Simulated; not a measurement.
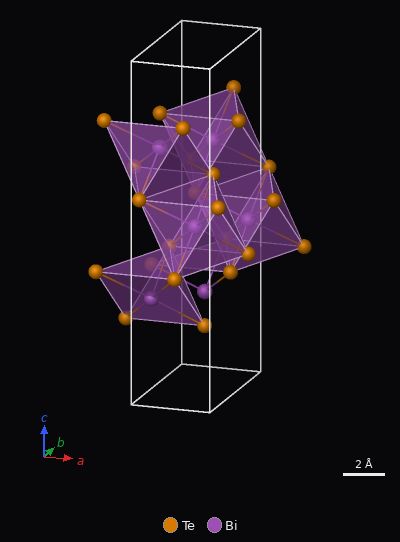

**Figure 1.** The structure as given in the input (polyhedral view of the cell of the calculation, with the vacuum cut short, seen slightly off an axis; polyhedra are completed across the faces of the cell). An atom can appear more than once, as a periodic image.

# Run report: Bi2Te3, geometry relaxation (part 1 of 3)

The run: geometry relaxation of Bi2Te3 (slab, 15 atoms in the cell). Method and program: DFT PBEsol, scalar-relativistic, plane waves, PAW, no spin polarisation.

It belongs to a series of runs on one base structure; here: (1 0 1) slab, atoms relaxed.

What the program printed:
```
Warning: crystal.symmetry: narrowed to the stabiliser of the k-point mesh — unitary ops 2 → 1; excluded 1 operation that carries a point of the 8×4×1 mesh (shift [0, 0, 0]) off the mesh (the run samples exactly the mesh kpoints.mp_grid names, as under crystal.symmetry.detect: false, and its converged state has the mesh's symmetry, not the crystal's; ε∞, the Born charges and the force constants of a linear response (`dielectric:` by the response, `phonons.method: dfpt`) are averaged over those of the crystal's operations that the state keeps within a tolerance, where `mesh_tensors`, `unaveraged_element` or `gamma_mean_max_change_ev_ang2` stands beside them; a row that `dielectric.field_direction` solves alone is averaged likewise, with nothing beside; a Γ-centred mesh of equal divisions is mapped onto itself by every operation and keeps the whole group, as does a half-shifted one under kpoints.further_shifts: images)
Engine: dft, aarch64-unknown-linux-gnu
Pseudopotentials: kind: paw
Pseudopotential: Te, paw, valence charge 16, recommended cutoff 420 eV (normal), Te.paw
Pseudopotential: Bi, paw, valence charge 15, recommended cutoff 420 eV (normal), Bi.paw
Functional definition: PBEsol
  exchange = pbesol_x
  correlation = pbesol_c
Crystal: 15 atoms, lattice volume = 1137.557 Å³
Basis set: ecut = 420 eV, 22257 PW (Γ), exchange–correlation on 60×144×360 points (8 copies of the dense FFT grid, shifted against one another)
Bands: 141, of which v1, the nominal top of the filled ones, is band 117 counted from 1 (116 counted from 0)
Symmetry: 1 space group operations
k-points: 18 of 32 (time reversal used)
Non-local potential: Te, projectors of the file, l = 0: 2, l = 1: 2, l = 2: 2, l = 3: 2
Non-local potential: Bi, projectors of the file, l = 0: 2, l = 1: 2, l = 2: 2, l = 3: 2
PAW form: soft (Blöchl's): semilocal exchange-correlation on the pseudo side does not see the compensation charge
PAW frozen core: Te, regenerated for the run's functional, and the local potential with it (the file was generated under x = pbe(κ = 0.804, μ = 0.2195149727645171), c = pbe(β = 0.06672455060314922))
PAW frozen core: Bi, regenerated for the run's functional, and the local potential with it (the file was generated under x = pbe(κ = 0.804, μ = 0.2195149727645171), c = pbe(β = 0.06672455060314922))
PAW one-centre angular grid: Te, 590 points (default); XC on 64 Gauss nodes
PAW one-centre angular grid: Bi, 590 points (default); XC on 64 Gauss nodes
Initial density: superposition of atomic densities (neutral atoms: chi_scale 0, normalization atom), corrected by the library's trained network
Initial wavefunctions: pseudopotential atomic-orbital guess
Functional: x = pbesol(κ = 0.804, μ = 0.12345679012345678), c = pbesol(β = 0.046)
SCF iter   1: F=—  HF=-135565.387484 eV  |F-HF|=—  |Δ(HF+E_count)|=         —  Δρ=2.12e-3  dr2=3.12e-1  ethr=1.77e-3  p=-0.190 e·Å  D=-3.02e-2 V/Å  ΔV_dip=0.77 eV  dr2_dipole=6.94e-2  V_vac-E_F(+/−)=5.33/4.56 eV  ⟨swp⟩=7.7  Hψ=11037  notcnv=0  defer=100
efield: sawtooth ramp at fractional position 0.9800 (placed from the atoms, in the widest stretch of the axis that holds none; the zero of the levels goes with the place), width 0.0400; the density the first Hamiltonian is built on has a dipole p = -0.190 e·Å; the dipole correction subtracts the counter field D = -3.02e-2 V/Å, which shifts the + side's vacuum level by +0.77 eV against the − side's; the planar-averaged density in the ramp window peaks in size at 6.9e-6 e/Å³
preconditioner: auto → LDOS  [insulator: Δε(μ)=0.083 eV  Ē_g=8.033 eV  σ=0.050 eV  W_gap=0.75  n_scr=178 (ndim 8)  ℏωp=10.1 eV  f_vac=0.510  D(μ)=2.36/eV (n_scr^D=4)  ε∞_Penn≈2.6  β→1.0]
SCF iter   2: F=—  HF=-135565.396865 eV  |F-HF|=—  |Δ(HF+E_count)|=   9.38e-3  Δρ=1.88e-3  dr2=4.64e-1  ethr=1.33e-4  p=-0.213 e·Å  D=-3.38e-2 V/Å  ΔV_dip=0.86 eV  dr2_dipole=1.09e-1  V_vac-E_F(+/−)=5.39/4.53 eV  ⟨swp⟩=3.0  Hψ=3846  notcnv=0  defer=297
SCF iter   3: F=—  HF=-135565.355709 eV  |F-HF|=—  |Δ(HF+E_count)|=   4.12e-2  Δρ=4.28e-4  dr2=1.23e-2  ethr=1.33e-4  p=-0.202 e·Å  D=-3.22e-2 V/Å  ΔV_dip=0.82 eV  dr2_dipole=3.94e-4  V_vac-E_F(+/−)=5.33/4.51 eV  ⟨swp⟩=2.7  Hψ=2886  notcnv=0  defer=297
SCF iter   4: F=—  HF=-135565.355125 eV  |F-HF|=—  |Δ(HF+E_count)|=   5.84e-4  Δρ=2.07e-4  dr2=4.11e-3  ethr=5.26e-6  p=-0.201 e·Å  D=-3.20e-2 V/Å  ΔV_dip=0.82 eV  dr2_dipole=6.31e-4  V_vac-E_F(+/−)=5.33/4.52 eV  ⟨swp⟩=2.1  Hψ=3053  notcnv=0  defer=297
SCF iter   5: F=—  HF=-135565.354692 eV  |F-HF|=—  |Δ(HF+E_count)|=   4.33e-4  Δρ=6.25e-5  dr2=1.71e-4  ethr=1.76e-6  p=-0.203 e·Å  D=-3.23e-2 V/Å  ΔV_dip=0.82 eV  dr2_dipole=4.30e-8  V_vac-E_F(+/−)=5.33/4.51 eV  ⟨swp⟩=2.0  Hψ=2760  notcnv=0  defer=297
SCF iter   6: F=—  HF=-135565.354701 eV  |F-HF|=—  |Δ(HF+E_count)|=   8.85e-6  Δρ=2.97e-5  dr2=4.80e-5  ethr=7.30e-8  p=-0.204 e·Å  D=-3.24e-2 V/Å  ΔV_dip=0.83 eV  dr2_dipole=9.99e-7  V_vac-E_F(+/−)=5.33/4.51 eV  ⟨swp⟩=2.6  Hψ=4104  notcnv=0  defer=297
SCF iter   7: F=-135565.354700 eV  HF=-135565.354699 eV  |F-HF|=1.73e-7  |Δ(HF+E_count)|=   1.31e-6  Δρ=1.11e-5  dr2=2.74e-6  ethr=4.27e-9  p=-0.204 e·Å  D=-3.24e-2 V/Å  ΔV_dip=0.83 eV  dr2_dipole=7.04e-10  V_vac-E_F(+/−)=5.33/4.51 eV  ⟨swp⟩=22.8  Hψ=27013  notcnv=0
SCF 1 converged in 7 iterations: F = -135565.354700 eV  dr2 = 2.74e-6
  greatest PAW one-centre occupation: 0.998 electrons in one spin orbital (limit 2), on the Te atom at site 10 (counted from 0), in its partial waves of l = 2
relax step   1: F+E_penalty+E_count = -135565.35469955 eV  Δ(F+E_penalty+E_count) = +0.000e0 eV  max|allowed force component| = 1.461e0 eV/Å  Δτ_max = 0.0000 Å  (7 SCF iters, dr2 threshold 1.00e-5 eV, accepted)
Initial density: handed on by an earlier stage of this run
Initial wavefunctions: those handed on with the density
iter 1 solved again at ethr=2.63e-4 eV; its pass at ethr=3.10e-3 eV (dr2=6.16e-1 eV) is discarded
SCF iter   1: F=—  HF=-135566.227789 eV  |F-HF|=—  |Δ(HF+E_count)|=         —  Δρ=3.03e-3  dr2=6.19e-1  ethr=2.63e-4  p=-0.204 e·Å  D=-3.24e-2 V/Å  ΔV_dip=0.83 eV  dr2_dipole=7.64e-2  V_vac-E_F(+/−)=5.29/4.46 eV  ⟨swp⟩=1.6  Hψ=8951  notcnv=0  defer=276
efield: sawtooth ramp at fractional position 0.9800 (handed on by an earlier solve), width 0.0400; the density the first Hamiltonian is built on has a dipole p = -0.204 e·Å; the dipole correction subtracts the counter field D = -3.24e-2 V/Å, which shifts the + side's vacuum level by +0.83 eV against the − side's; the planar-averaged density in the ramp window peaks in size at 1.9e-6 e/Å³
preconditioner: auto → LDOS  [insulator: Δε(μ)=0.126 eV  Ē_g=8.152 eV  σ=0.050 eV  W_gap=0.92  n_scr=178 (ndim 8)  ℏωp=10.1 eV  f_vac=0.518  D(μ)=0.41/eV (n_scr^D=2)  ε∞_Penn≈2.5  β→1.0]
SCF iter   2: F=—  HF=-135566.218858 eV  |F-HF|=—  |Δ(HF+E_count)|=   8.93e-3  Δρ=2.44e-3  dr2=5.60e-1  ethr=2.63e-4  p=-0.133 e·Å  D=-2.12e-2 V/Å  ΔV_dip=0.54 eV  dr2_dipole=4.12e-2  V_vac-E_F(+/−)=4.93/4.39 eV  ⟨swp⟩=4.9  Hψ=3846  notcnv=0  defer=276
preconditioner: auto → Resta (q_TF=auto, 2.096 Å⁻¹)  ε∞=2.5  [insulator: Δε(μ)=0.150 eV  Ē_g=8.155 eV  σ=0.050 eV  W_gap=0.96  n_scr=178 (ndim 8)  ℏωp=10.1 eV  f_vac=0.519  D(μ)=0.21/eV (n_scr^D=0)  ε∞_Penn≈2.5  vacuum switching on, ρ_ref=4.8e-3 e/Å³  β→0.5]
SCF iter   3: F=—  HF=-135566.150989 eV  |F-HF|=—  |Δ(HF+E_count)|=   6.79e-2  Δρ=6.81e-4  dr2=2.29e-2  ethr=2.39e-4  p=-0.151 e·Å  D=-2.39e-2 V/Å  ΔV_dip=0.61 eV  dr2_dipole=9.73e-4  V_vac-E_F(+/−)=5.08/4.47 eV  ⟨swp⟩=3.1  Hψ=3672  notcnv=0  defer=285
SCF iter   4: F=—  HF=-135566.151891 eV  |F-HF|=—  |Δ(HF+E_count)|=   9.02e-4  Δρ=4.78e-4  dr2=5.12e-2  ethr=9.78e-6  p=-0.182 e·Å  D=-2.89e-2 V/Å  ΔV_dip=0.74 eV  dr2_dipole=3.24e-2  V_vac-E_F(+/−)=5.13/4.40 eV  ⟨swp⟩=1.5  Hψ=2874  notcnv=0  defer=288
SCF iter   5: F=—  HF=-135566.151463 eV  |F-HF|=—  |Δ(HF+E_count)|=   4.28e-4  Δρ=4.12e-4  dr2=4.47e-2  ethr=9.78e-6  p=-0.142 e·Å  D=-2.26e-2 V/Å  ΔV_dip=0.58 eV  dr2_dipole=2.46e-2  V_vac-E_F(+/−)=5.05/4.48 eV  ⟨swp⟩=2.1  Hψ=2776  notcnv=0  defer=284
SCF iter   6: F=—  HF=-135566.149398 eV  |F-HF|=—  |Δ(HF+E_count)|=   2.07e-3  Δρ=1.87e-4  dr2=7.80e-3  ethr=9.78e-6  p=-0.152 e·Å  D=-2.42e-2 V/Å  ΔV_dip=0.62 eV  dr2_dipole=4.19e-3  V_vac-E_F(+/−)=5.08/4.46 eV  ⟨swp⟩=1.2  Hψ=2525  notcnv=0  defer=284
SCF iter   7: F=—  HF=-135566.149035 eV  |F-HF|=—  |Δ(HF+E_count)|=   3.63e-4  Δρ=6.78e-5  dr2=5.04e-4  ethr=3.33e-6  p=-0.157 e·Å  D=-2.50e-2 V/Å  ΔV_dip=0.64 eV  dr2_dipole=2.69e-4  V_vac-E_F(+/−)=5.09/4.45 eV  ⟨swp⟩=1.6  Hψ=2280  notcnv=0  defer=284
SCF iter   8: F=-135566.149031 eV  HF=-135566.149033 eV  |F-HF|=2.49e-6  |Δ(HF+E_count)|=   2.18e-6  Δρ=1.93e-5  dr2=9.85e-6  ethr=4.27e-8  p=-0.159 e·Å  D=-2.52e-2 V/Å  ΔV_dip=0.64 eV  dr2_dipole=7.25e-7  V_vac-E_F(+/−)=5.09/4.45 eV  ⟨swp⟩=21.8  Hψ=26758  notcnv=0
SCF 2 converged in 8 iterations: F = -135566.149031 eV  dr2 = 9.85e-6
[... from here on the iterations of each SCF are left out, up to the last one ...]
relax step   2: F+E_penalty+E_count = -135566.14903057 eV  Δ(F+E_penalty+E_count) = -7.943e-1 eV  max|allowed force component| = 5.152e-1 eV/Å  Δτ_max = 0.1946 Å  (8 SCF iters, dr2 threshold 1.00e-4 eV, accepted)
efield: sawtooth ramp at fractional position 0.9800 (handed on by an earlier solve), width 0.0400; the density the first Hamiltonian is built on has a dipole p = -0.159 e·Å; the dipole correction subtracts the counter field D = -2.52e-2 V/Å, which shifts the + side's vacuum level by +0.64 eV against the − side's; the planar-averaged density in the ramp window peaks in size at 2.1e-6 e/Å³
preconditioner: auto → Resta (q_TF=auto, 2.096 Å⁻¹)  ε∞=2.5  [insulator: Δε(μ)=0.215 eV  Ē_g=8.216 eV  σ=0.050 eV  W_gap=1.00  n_scr=178 (ndim 8)  ℏωp=10.1 eV  f_vac=0.522  D(μ)=0.02/eV (n_scr^D=0)  ε∞_Penn≈2.5  vacuum switching on, ρ_ref=4.9e-3 e/Å³]
SCF 3 converged in 8 iterations: F = -135566.327036 eV  dr2 = 7.94e-6
relax step   3: F+E_penalty+E_count = -135566.32703595 eV  Δ(F+E_penalty+E_count) = -1.780e-1 eV  max|allowed force component| = 2.615e-1 eV/Å  Δτ_max = 0.1949 Å  (8 SCF iters, dr2 threshold 1.66e-5 eV, accepted)
efield: sawtooth ramp at fractional position 0.9800 (handed on by an earlier solve), width 0.0400; the density the first Hamiltonian is built on has a dipole p = -0.130 e·Å; the dipole correction subtracts the counter field D = -2.07e-2 V/Å, which shifts the + side's vacuum level by +0.53 eV against the − side's; the planar-averaged density in the ramp window peaks in size at 7.8e-7 e/Å³
preconditioner: auto → Resta (q_TF=auto, 2.096 Å⁻¹)  ε∞=2.5  [insulator: Δε(μ)=0.285 eV  Ē_g=8.167 eV  σ=0.050 eV  W_gap=1.00  n_scr=178 (ndim 8)  ℏωp=10.1 eV  f_vac=0.517  D(μ)=0.00/eV (n_scr^D=0)  ε∞_Penn≈2.5  vacuum switching on, ρ_ref=4.8e-3 e/Å³]
SCF 4 converged in 8 iterations: F = -135566.366096 eV  dr2 = 3.16e-6
relax step   4: F+E_penalty+E_count = -135566.36609632 eV  Δ(F+E_penalty+E_count) = -3.906e-2 eV  max|allowed force component| = 7.124e-2 eV/Å  Δτ_max = 0.0996 Å  (8 SCF iters, dr2 threshold 8.50e-6 eV, accepted)
efield: sawtooth ramp at fractional position 0.9800 (handed on by an earlier solve), width 0.0400; the density the first Hamiltonian is built on has a dipole p = -0.130 e·Å; the dipole correction subtracts the counter field D = -2.06e-2 V/Å, which shifts the + side's vacuum level by +0.53 eV against the − side's; the planar-averaged density in the ramp window peaks in size at 6.5e-7 e/Å³
preconditioner: auto → Resta (q_TF=auto, 2.096 Å⁻¹)  ε∞=2.5  [insulator: Δε(μ)=0.323 eV  Ē_g=8.176 eV  σ=0.050 eV  W_gap=1.00  n_scr=178 (ndim 8)  ℏωp=10.1 eV  f_vac=0.518  D(μ)=0.00/eV (n_scr^D=0)  ε∞_Penn≈2.5  vacuum switching on, ρ_ref=4.8e-3 e/Å³]
SCF 5 converged in 9 iterations: F = -135566.374421 eV  dr2 = 4.20e-8
relax step   5: F+E_penalty+E_count = -135566.37442099 eV  Δ(F+E_penalty+E_count) = -8.325e-3 eV  max|allowed force component| = 3.648e-2 eV/Å  Δτ_max = 0.0502 Å  (9 SCF iters, accepted)
SCF iter   1: F=—  HF=-135566.376712 eV  |F-HF|=—  |Δ(HF+E_count)|=         —  Δρ=4.65e-4  dr2=2.87e-3  ethr=1.46e-5  p=-0.128 e·Å  D=-2.03e-2 V/Å  ΔV_dip=0.52 eV  dr2_dipole=8.12e-6  V_vac-E_F(+/−)=5.06/4.54 eV  ⟨swp⟩=3.4  Hψ=5059  notcnv=0  defer=316
efield: sawtooth ramp at fractional position 0.9800 (handed on by an earlier solve), width 0.0400; the density the first Hamiltonian is built on has a dipole p = -0.128 e·Å; the dipole correction subtracts the counter field D = -2.03e-2 V/Å, which shifts the + side's vacuum level by +0.52 eV against the − side's; the planar-averaged density in the ramp window peaks in size at 9.3e-7 e/Å³
preconditioner: auto → Resta (q_TF=auto, 2.096 Å⁻¹)  ε∞=2.5  [insulator: Δε(μ)=0.345 eV  Ē_g=8.179 eV  σ=0.050 eV  W_gap=1.00  n_scr=178 (ndim 8)  ℏωp=10.1 eV  f_vac=0.518  D(μ)=0.00/eV (n_scr^D=0)  ε∞_Penn≈2.5  vacuum switching on, ρ_ref=4.9e-3 e/Å³]
SCF iter   2: F=—  HF=-135566.376377 eV  |F-HF|=—  |Δ(HF+E_count)|=   3.34e-4  Δρ=2.52e-4  dr2=1.59e-3  ethr=1.23e-6  p=-0.130 e·Å  D=-2.07e-2 V/Å  ΔV_dip=0.53 eV  dr2_dipole=2.02e-4  V_vac-E_F(+/−)=5.07/4.54 eV  ⟨swp⟩=2.0  Hψ=4374  notcnv=0  defer=316
SCF iter   3: F=—  HF=-135566.376728 eV  |F-HF|=—  |Δ(HF+E_count)|=   3.50e-4  Δρ=1.78e-4  dr2=6.66e-3  ethr=6.79e-7  p=-0.119 e·Å  D=-1.89e-2 V/Å  ΔV_dip=0.48 eV  dr2_dipole=3.29e-3  V_vac-E_F(+/−)=5.03/4.55 eV  ⟨swp⟩=2.0  Hψ=2679  notcnv=0  defer=316  recentre
SCF iter   4: F=—  HF=-135566.376412 eV  |F-HF|=—  |Δ(HF+E_count)|=   3.16e-4  Δρ=1.07e-4  dr2=2.58e-3  ethr=6.79e-7  p=-0.133 e·Å  D=-2.12e-2 V/Å  ΔV_dip=0.54 eV  dr2_dipole=1.52e-3  V_vac-E_F(+/−)=5.07/4.53 eV  ⟨swp⟩=2.0  Hψ=2657  notcnv=0  defer=316
SCF iter   5: F=—  HF=-135566.376238 eV  |F-HF|=—  |Δ(HF+E_count)|=   1.74e-4  Δρ=4.73e-5  dr2=3.31e-5  ethr=6.79e-7  p=-0.127 e·Å  D=-2.02e-2 V/Å  ΔV_dip=0.52 eV  dr2_dipole=4.51e-6  V_vac-E_F(+/−)=5.06/4.54 eV  ⟨swp⟩=2.0  Hψ=2467  notcnv=0  defer=316
SCF iter   6: F=—  HF=-135566.376294 eV  |F-HF|=—  |Δ(HF+E_count)|=   5.64e-5  Δρ=1.92e-5  dr2=4.75e-6  ethr=1.42e-8  p=-0.128 e·Å  D=-2.03e-2 V/Å  ΔV_dip=0.52 eV  dr2_dipole=5.39e-8  V_vac-E_F(+/−)=5.06/4.54 eV  ⟨swp⟩=2.0  Hψ=3978  notcnv=0  defer=316
SCF iter   7: F=—  HF=-135566.376296 eV  |F-HF|=—  |Δ(HF+E_count)|=   1.47e-6  Δρ=8.07e-6  dr2=8.86e-7  ethr=2.03e-9  p=-0.128 e·Å  D=-2.03e-2 V/Å  ΔV_dip=0.52 eV  dr2_dipole=2.51e-9  V_vac-E_F(+/−)=5.06/4.54 eV  ⟨swp⟩=2.0  Hψ=3662  notcnv=0  defer=316
SCF iter   8: F=—  HF=-135566.376296 eV  |F-HF|=—  |Δ(HF+E_count)|=   4.88e-7  Δρ=3.32e-6  dr2=3.38e-7  ethr=3.78e-10  p=-0.128 e·Å  D=-2.03e-2 V/Å  ΔV_dip=0.52 eV  dr2_dipole=2.07e-9  V_vac-E_F(+/−)=5.06/4.54 eV  ⟨swp⟩=2.0  Hψ=2727  notcnv=0  defer=316
SCF iter   9: F=-135566.376296 eV  HF=-135566.376296 eV  |F-HF|=2.35e-8  |Δ(HF+E_count)|=   9.97e-8  Δρ=1.18e-6  dr2=1.78e-8  ethr=4.27e-11  p=-0.128 e·Å  D=-2.03e-2 V/Å  ΔV_dip=0.52 eV  dr2_dipole=1.41e-10  V_vac-E_F(+/−)=5.06/4.54 eV  ⟨swp⟩=17.4  Hψ=20099  notcnv=0
SCF 6 converged in 9 iterations: F = -135566.376296 eV  dr2 = 1.78e-8
relax step   6: F+E_penalty+E_count = -135566.37629630 eV  Δ(F+E_penalty+E_count) = -1.875e-3 eV  max|allowed force component| = 1.354e-2 eV/Å  Δτ_max = 0.0446 Å  (9 SCF iters, accepted)
```

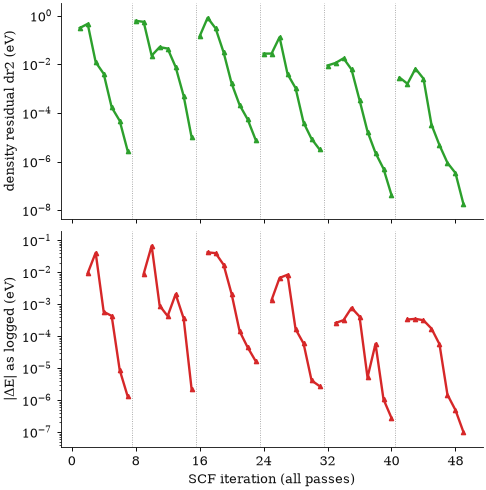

**Figure 2.** Convergence of the self-consistent field: density residual dr2 and size of the energy change against the SCF iteration. The dotted lines part the SCF passes of the relaxation: geometry steps, rejected trials and re-solves on a re-selected basis. The 6 passes take 7 to 9 iterations each, 49 in all.

Time and hardware: the PBEsol relaxation behind this (15 atoms in its input) took 7.2 min on 8 threads of Arm Neoverse V1, with a peak memory of 6.2 GiB. The command was `dft run input.yaml --threads 8 --pin off --max-ram 15360MiB --backend cpu --events-out ev --progress --plain --runs-dir out`. The host was shared with other jobs. The program was a development build.
